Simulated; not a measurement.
Run report: ThSb₂, density-of-states calculation (part 1 of 2)

ThSb₂ (6 atoms in the cell), computed with DFT PBEsol+U by linear response, scalar-relativistic, plane waves, PAW, no spin polarisation.

It belongs to a series of runs on one base structure; here: U by self-consistent. Figures and captions count atoms from 1; the log counts them from 0 in places.

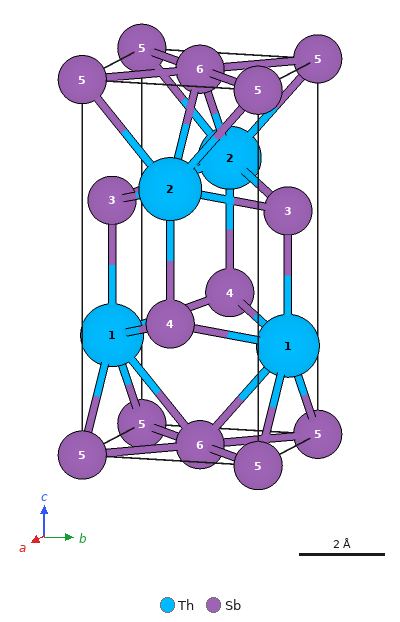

Figure 1. The structure as given in the input (ball-and-stick view of the cell of the calculation, seen slightly off an axis; atoms are numbered from 1 in the order of the input). Near neighbours in the crystal (not all of them lie inside the picture): Th has 9 Sb at 3.20 to 3.33 Å; Sb has 5 Th at 3.20 to 3.24 Å; Sb has 4 Sb at 3.10 Å and 4 Th at 3.33 Å.

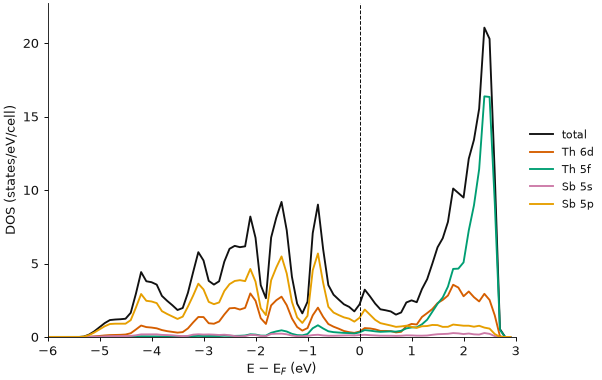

Figure 2. Density of states (projected on Löwdin-orthogonalised atomic shells), with energies from the Fermi level. There are states at the Fermi level: a metal at this level of theory.

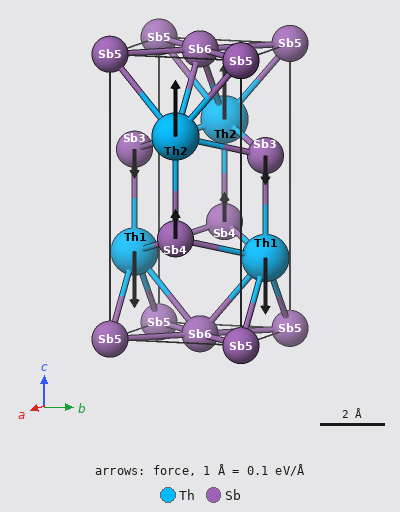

Figure 3. Forces on the atoms as black arrows (ball-and-stick view of the cell of the calculation, seen slightly off an axis; atoms are numbered from 1 in the order of the input). The largest act on Th1, Th2 (0.18 eV/Å); Sb3, Sb4 (0.10 eV/Å). The geometry is not a stationary point of this energy.

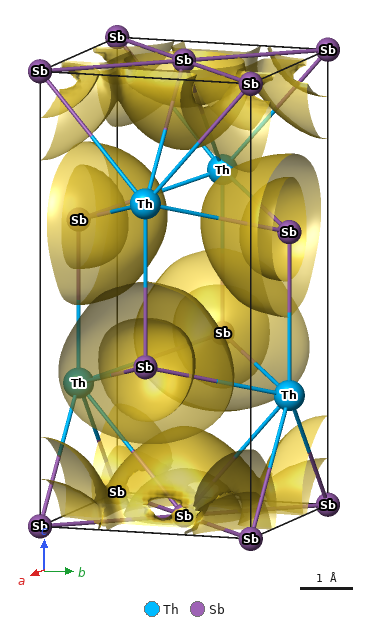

Figure 4. Isosurface of the ELF at 0.4 (yellow), seen slightly off an axis. Only the valence region is drawn (cores and ρ < 0.01 e/Å³ removed). Sticks mark near contacts. The outline is the cell set on symmetry axes. Along the contacts the grid gives the following. Sb–Sb (3.10 Å): the ELF is about 0.45 at the midpoint; no localised pair between them. Th–Sb (3.20 Å): the ELF peaks at about 0.60 in the valence shell of Sb, 1.3 Å from its nucleus, and drops to about 0.30 between the two atoms; no shared electron pair. In a PAW calculation such maps are meaningful between the atoms, not at the nuclei.

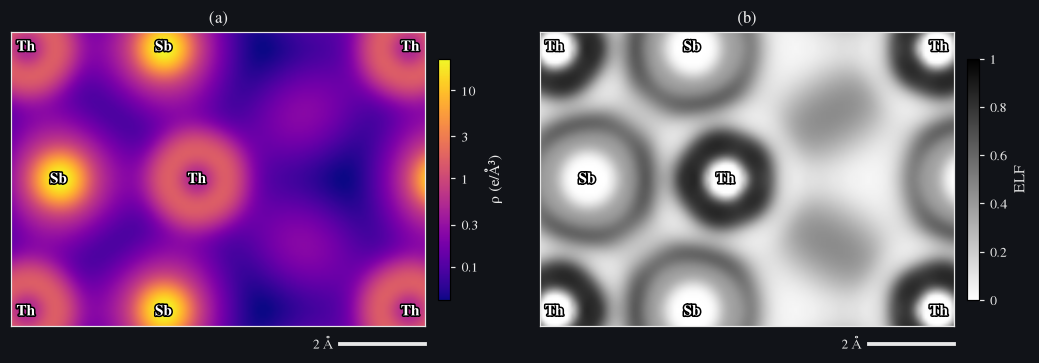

Figure 5. (a) valence charge density (pseudo); (b) electron localisation function on the (11̄0) plane of the conventional cell. Th–Sb (3.20 Å): ρ is about 0.25 e/Å³ halfway; the ELF peaks at about 0.60 in the valence shell of Sb, 1.3 Å from its nucleus, and drops to about 0.30 between the two atoms (no localised pair between them). Th–Sb (3.24 Å): ρ is about 0.25 e/Å³ halfway; the ELF peaks at about 0.65 in the valence shell of Sb, 1.3 Å from its nucleus, and drops to about 0.35 between the two atoms (no localised pair between them). Away from the nuclei the density in this plane falls to 0.04 e/Å³ at its lowest. The strong features right at Th lie inside the PAW spheres (semicore, d or f shells) and say nothing about bonding.

The input that produced these results follows, with the program's output.

Input:
```yaml
crystal:
  lattice:
    - [4.3893744252, 0.0, 0.0]
    - [0.0, 4.3893744252, 0.0]
    - [0.0, 0.0, 9.0206123155]
  atoms:
    - { symbol: Th, position: [0.5, 0.0, 0.2774785196] }
    - { symbol: Th, position: [0.0, 0.5, 0.7225214804] }
    - { symbol: Sb, position: [0.5, 0.0, 0.6366286403] }
    - { symbol: Sb, position: [0.0, 0.5, 0.3633713597] }
    - { symbol: Sb, position: [0.0, 0.0, 0.0] }
    - { symbol: Sb, position: [0.5, 0.5, 0.0] }
basis:
  ecutwfc: 420
  ecutrho_ratio: 4
kpoints:
  mp_grid: { grid: [6, 6, 4] }
hamiltonian:
  xc: pbesol
  hubbard:
    sites: [{ species: Th, l: f, u_eff: self-consistent }]
    lr: { qmesh: [2, 2, 1], max_cycles: 8 }
scf:
  occupations: { method: gaussian, width: 0.05 }
output:
  forces: true
  stress: true
  eigenvalues: true
  populations: true
  hubbard: { sites: [{ species: Th, l: f }] }
  dos: { projected: true, de: 0.02 }
  write_density: true
  write_potential: true
  elf: true
  volumetric_format: npy
```

Command:
```bash
dft run input.yaml --threads 8 --pin off --max-ram 12288MiB --backend cpu --events-out ev --progress --plain --runs-dir out
```

Log:
```
Warning: output.stress: scf.convergence.dr2_threshold = 1e-7 eV (the SCF's general default) is looser than the 6e-10 eV advised for a printed stress (1e-10 eV for each atom of the cell: 6). What an SCF threshold leaves in a stress goes as its square root, and in the free energy as the threshold itself, and one threshold admits the most on a small cell: of the crystals measured, under no hybrid functional and no lock of the moments, on runs that ended without the residual-converged pass, on stresses that held no estimate of that error, the worst erred by over 100 MPa in a component at 1e-7 eV an atom and by under 5 at 1e-10. Set scf.convergence.dr2_threshold to 6e-10 eV or tighter. The threshold is an SCF's pass mark: one that does not reach it within its budget of iterations ends unconverged, or closes short of it on a stop that the run arms, and scf.convergence.dr2_threshold's page says what that costs each kind of run
Th: projections on atomic orbitals take those of the free atom [Xe 4f14 5d10] 5f0 6s2 6p6 6d2 7s2, of charge +0.00 (hamiltonian.pseudopotentials.projection_atoms); the dataset's partial waves leave at most 9.8e-5 of an orbital's norm unspanned inside its sphere
Sb: projections on atomic orbitals take those of the free atom [Kr] 4d10 5s2 5p3, of charge +0.00 (hamiltonian.pseudopotentials.projection_atoms); the dataset's partial waves leave at most 3.6e-6 of an orbital's norm unspanned inside its sphere
Engine: dft, aarch64-unknown-linux-gnu
Pseudopotentials: kind: paw
Pseudopotential: Th, paw, valence charge 12, recommended cutoff 420 eV (normal), Th.paw
Pseudopotential: Sb, paw, valence charge 15, recommended cutoff 420 eV (normal), Sb.paw
Functional definition: PBEsol
  exchange = pbesol_x
  correlation = pbesol_c
davidson cushion auto → on  (block headroom 9 < Hubbard manifold empty extent 14; pin scf.eigensolver.cushion to override)
LR-U cycle 1: input U_eff = [0.000, 0.000] eV
Crystal: 6 atoms, lattice volume = 173.797 Å³
Basis set: ecut = 420 eV, 3439 PW (Γ), exchange–correlation on 60×60×128 points (8 copies of the dense FFT grid, shifted against one another)
Bands: 51, of which v1, the nominal top of the filled ones, is band 42 counted from 1 (41 counted from 0)
Symmetry: 16 space group operations
Space group: P4/nmm (ITA 129), of the structure as read, at distance tolerance 5.6e-5 Å
k-points: 30 of 144
Non-local potential: Th, projectors of the file, l = 0: 3, l = 1: 2, l = 2: 2, l = 3: 3
Non-local potential: Sb, projectors of the file, l = 0: 2, l = 1: 2, l = 2: 2, l = 3: 2
PAW form: soft (Blöchl's): semilocal exchange-correlation on the pseudo side does not see the compensation charge
PAW frozen core: Th, regenerated for the run's functional, and the local potential with it (the file was generated under x = pbe(κ = 0.804, μ = 0.2195149727645171), c = pbe(β = 0.06672455060314922))
PAW frozen core: Sb, regenerated for the run's functional, and the local potential with it (the file was generated under x = pbe(κ = 0.804, μ = 0.2195149727645171), c = pbe(β = 0.06672455060314922))
PAW one-centre angular grid: Th, 590 points (default); XC on 64 Gauss nodes
PAW one-centre angular grid: Sb, 590 points (default); XC on 64 Gauss nodes
Initial density: superposition of atomic densities (chi_scale 0.1, normalization cell, long waves of neutral atoms under a Hubbard term (reshape's long-wave potential 0.12 eV rms, cloud 3.45 Å wide))
Initial wavefunctions: pseudopotential atomic-orbital guess
Functional: x = pbesol(κ = 0.804, μ = 0.12345679012345678), c = pbesol(β = 0.046)
iter 1 solved again at ethr=1.32e-2 eV; its pass at ethr=1.00e-1 eV (dr2=1.11e1 eV) is discarded
SCF iter   1: F=—  HF=-51751.349730 eV  |F-HF|=—  |Δ(HF+E_count)|=         —  Δρ=3.56e-2  dr2=1.09e1  ethr=1.32e-2  ⟨swp⟩=2.8  Hψ=7827  notcnv=0
preconditioner: auto → Resta (q_TF=auto, 2.417 Å⁻¹)  ε∞=9.9  [insulator: Δε(μ)=0.070 eV  Ē_g=4.996 eV  σ=0.050 eV  W_gap=0.67  n_scr=38 (ndim 8)  ℏωp=14.9 eV  f_vac=0.000  D(μ)=2.11/eV (n_scr^D=8)  ε∞_Penn≈9.9]
SCF iter   2: F=—  HF=-51749.561375 eV  |F-HF|=—  |Δ(HF+E_count)|=    1.79e0  Δρ=1.76e-2  dr2=1.91e0  ethr=1.30e-2  ⟨swp⟩=3.8  Hψ=3645  notcnv=0
iter 3 solved again at ethr=1.40e-4 eV; its pass at ethr=2.27e-3 eV (dr2=1.18e-1 eV) is discarded
SCF iter   3: F=—  HF=-51749.342827 eV  |F-HF|=—  |Δ(HF+E_count)|=   2.19e-1  Δρ=5.33e-3  dr2=1.21e-1  ethr=1.40e-4  ⟨swp⟩=3.7  Hψ=8024  notcnv=0  defer=1
SCF iter   4: F=—  HF=-51749.326880 eV  |F-HF|=—  |Δ(HF+E_count)|=   1.59e-2  Δρ=2.46e-3  dr2=3.07e-2  ethr=1.40e-4  ⟨swp⟩=4.4  Hψ=3985  notcnv=0  defer=2
SCF iter   5: F=—  HF=-51749.323440 eV  |F-HF|=—  |Δ(HF+E_count)|=   3.44e-3  Δρ=7.15e-4  dr2=2.17e-3  ethr=3.65e-5  ⟨swp⟩=3.2  Hψ=3718  notcnv=0  defer=2
SCF iter   6: F=—  HF=-51749.323466 eV  |F-HF|=—  |Δ(HF+E_count)|=   2.58e-5  Δρ=3.40e-4  dr2=3.77e-4  ethr=2.59e-6  ⟨swp⟩=4.2  Hψ=4275  notcnv=0
SCF iter   7: F=—  HF=-51749.323416 eV  |F-HF|=—  |Δ(HF+E_count)|=   5.04e-5  Δρ=1.37e-4  dr2=4.42e-5  ethr=4.48e-7  ⟨swp⟩=3.9  Hψ=3942  notcnv=0
SCF iter   8: F=—  HF=-51749.323406 eV  |F-HF|=—  |Δ(HF+E_count)|=   1.03e-5  Δρ=5.12e-5  dr2=5.88e-6  ethr=5.26e-8  ⟨swp⟩=3.1  Hψ=3669  notcnv=0
SCF iter   9: F=—  HF=-51749.323405 eV  |F-HF|=—  |Δ(HF+E_count)|=   1.66e-7  Δρ=1.76e-5  dr2=2.69e-6  ethr=7.00e-9  ⟨swp⟩=4.2  Hψ=4181  notcnv=0
SCF iter  10: F=—  HF=-51749.323405 eV  |F-HF|=—  |Δ(HF+E_count)|=   3.49e-7  Δρ=3.51e-6  dr2=8.04e-8  ethr=3.20e-9  ⟨swp⟩=2.6  Hψ=3153  notcnv=0
SCF iter  11: F=—  HF=-51749.323405 eV  |F-HF|=—  |Δ(HF+E_count)|=   3.70e-8  Δρ=2.30e-6  dr2=2.12e-8  ethr=9.57e-11  ⟨swp⟩=4.6  Hψ=5070  notcnv=0
SCF iter  12: F=—  HF=-51749.323405 eV  |F-HF|=—  |Δ(HF+E_count)|=   3.22e-9  Δρ=4.27e-7  dr2=8.44e-10  ethr=2.52e-11  ⟨swp⟩=3.1  Hψ=3497  notcnv=0
SCF iter  13: F=—  HF=-51749.323405 eV  |F-HF|=—  |Δ(HF+E_count)|=  2.91e-11  Δρ=1.86e-7  dr2=1.88e-10  ethr=1.00e-12  ⟨swp⟩=4.5  Hψ=4334  notcnv=0
SCF iter  14: F=—  HF=-51749.323405 eV  |F-HF|=—  |Δ(HF+E_count)|=    0.00e0  Δρ=9.28e-8  dr2=5.54e-11  ethr=1.00e-12  ⟨swp⟩=2.0  Hψ=3127  notcnv=0
SCF iter  15: F=-51749.323405 eV  HF=-51749.323405 eV  |F-HF|=1.46e-11  |Δ(HF+E_count)|=  2.91e-11  Δρ=2.94e-8  dr2=3.24e-12  ethr=1.00e-12  ⟨swp⟩=2.0  Hψ=3127  notcnv=0
SCF 1 converged in 15 iterations: F = -51749.323405 eV  dr2 = 3.24e-12
  greatest PAW one-centre occupation: 0.997 electrons in one spin orbital (limit 2), on the Sb atom at site 5 (counted from 0), in its partial waves of l = 2
NSCF: frozen V_eff on 30 k-points
NSCF: frozen V_eff on 96 k-points
DFPT response loops at q = (0, -0.5, 0) (fractional): preconditioner auto → Kerker (q_TF=auto, 2.417 Å⁻¹) (partly filled bands, converged f_vac=0.000); β = 1.00, the filter's whole step (`scf.mixing.beta` (0.50) is not read by the response loops under this deck's `scf.mixing.preconditioner`; to damp them name `kerker` or `kerker_dos`, under which they read `scf.mixing.beta`, and type it under 1.00, their step now; both keys bind the ground state too); Broyden in place of MSR1
NSCF: frozen V_eff on 30 k-points
DFPT response loops at q = (0, 0, 0) (fractional): mixed as the last ones told, above
NSCF: frozen V_eff on 60 k-points
DFPT response loops at q = (-0.5, -0.5, 0) (fractional): mixed as the last ones told, above
LR-U cycle 1: largest |computed − input| of the U and V asked for = 2.1652 eV
LR-U cycle 2: input U_eff = [2.165, 2.165] eV
Initial density: handed on by an earlier stage of this run
Initial wavefunctions: pseudopotential atomic-orbital guess (no wavefunctions were taken with the density)
iter 1 solved again at ethr=2.22e-4 eV; its pass at ethr=1.00e-1 eV (dr2=1.86e-1 eV) is discarded
SCF iter   1: F=—  HF=-51748.343613 eV  |F-HF|=—  |Δ(HF+E_count)|=         —  Δρ=6.61e-3  dr2=1.79e-1  ethr=2.22e-4  ⟨swp⟩=8.7  Hψ=11000  notcnv=0
preconditioner: auto → Kerker (q_TF=auto, 2.417 Å⁻¹)  [metal: Δε(μ)=0.014 eV  Ē_g=6.273 eV  σ=0.050 eV  W_gap=0.16  n_scr=38 (ndim 8)  ℏωp=14.9 eV  f_vac=0.000  D(μ)=4.36/eV (n_scr^D=30)]
SCF iter   2: F=—  HF=-51748.311888 eV  |F-HF|=—  |Δ(HF+E_count)|=   3.17e-2  Δρ=3.85e-3  dr2=6.53e-2  ethr=2.13e-4  ⟨swp⟩=4.7  Hψ=3761  notcnv=0  defer=33
iter 3 solved again at ethr=1.71e-6 eV; its pass at ethr=7.77e-5 eV (dr2=1.44e-3 eV) is discarded
SCF iter   3: F=—  HF=-51748.295477 eV  |F-HF|=—  |Δ(HF+E_count)|=   1.64e-2  Δρ=7.44e-4  dr2=1.44e-3  ethr=1.71e-6  ⟨swp⟩=3.9  Hψ=8269  notcnv=0
SCF iter   4: F=—  HF=-51748.295216 eV  |F-HF|=—  |Δ(HF+E_count)|=   2.61e-4  Δρ=1.89e-4  dr2=1.45e-4  ethr=1.71e-6  ⟨swp⟩=4.3  Hψ=3996  notcnv=0
SCF iter   5: F=—  HF=-51748.295189 eV  |F-HF|=—  |Δ(HF+E_count)|=   2.71e-5  Δρ=6.95e-5  dr2=2.72e-5  ethr=1.72e-7  ⟨swp⟩=3.1  Hψ=3478  notcnv=0
SCF iter   6: F=—  HF=-51748.295184 eV  |F-HF|=—  |Δ(HF+E_count)|=   4.82e-6  Δρ=2.52e-5  dr2=1.57e-6  ethr=3.24e-8  ⟨swp⟩=4.2  Hψ=3662  notcnv=0
SCF iter   7: F=—  HF=-51748.295184 eV  |F-HF|=—  |Δ(HF+E_count)|=   5.15e-8  Δρ=9.34e-6  dr2=4.09e-7  ethr=1.87e-9  ⟨swp⟩=4.2  Hψ=4400  notcnv=0
SCF iter   8: F=—  HF=-51748.295184 eV  |F-HF|=—  |Δ(HF+E_count)|=   6.69e-8  Δρ=1.84e-6  dr2=1.47e-8  ethr=4.87e-10  ⟨swp⟩=4.2  Hψ=3625  notcnv=0
SCF iter   9: F=—  HF=-51748.295184 eV  |F-HF|=—  |Δ(HF+E_count)|=   4.35e-9  Δρ=7.90e-7  dr2=2.72e-9  ethr=1.75e-11  ⟨swp⟩=4.2  Hψ=4572  notcnv=0
SCF iter  10: F=—  HF=-51748.295184 eV  |F-HF|=—  |Δ(HF+E_count)|=  5.68e-10  Δρ=1.58e-7  dr2=1.04e-10  ethr=3.24e-12  ⟨swp⟩=4.1  Hψ=3709  notcnv=0
SCF iter  11: F=—  HF=-51748.295184 eV  |F-HF|=—  |Δ(HF+E_count)|=    0.00e0  Δρ=7.01e-8  dr2=2.26e-11  ethr=1.00e-12  ⟨swp⟩=2.0  Hψ=3128  notcnv=0
SCF iter  12: F=-51748.295184 eV  HF=-51748.295184 eV  |F-HF|=2.18e-11  |Δ(HF+E_count)|=  7.28e-12  Δρ=4.77e-8  dr2=7.26e-12  ethr=1.00e-12  ⟨swp⟩=2.0  Hψ=3128  notcnv=0
SCF 2 converged in 12 iterations: F = -51748.295184 eV  dr2 = 7.26e-12
NSCF: frozen V_eff on 30 k-points
NSCF: frozen V_eff on 96 k-points
DFPT response loops at q = (0, -0.5, 0) (fractional): mixed as the last ones told, above
NSCF: frozen V_eff on 30 k-points
DFPT response loops at q = (0, 0, 0) (fractional): mixed as the last ones told, above
NSCF: frozen V_eff on 60 k-points
DFPT response loops at q = (-0.5, -0.5, 0) (fractional): mixed as the last ones told, above
LR-U cycle 2: largest |computed − input| of the U and V asked for = 0.2779 eV
LR-U cycle 3: input U_eff = [1.887, 1.887] eV
iter 1 solved again at ethr=3.10e-6 eV; its pass at ethr=1.00e-1 eV (dr2=2.60e-3 eV) is discarded
```

Run time: the run behind this (6 atoms in its input) took 2.3 min of wall time on 8 threads of Arm Neoverse V2, with a peak memory of 1.8 GiB. The host was shared with other jobs. The program was a development build.
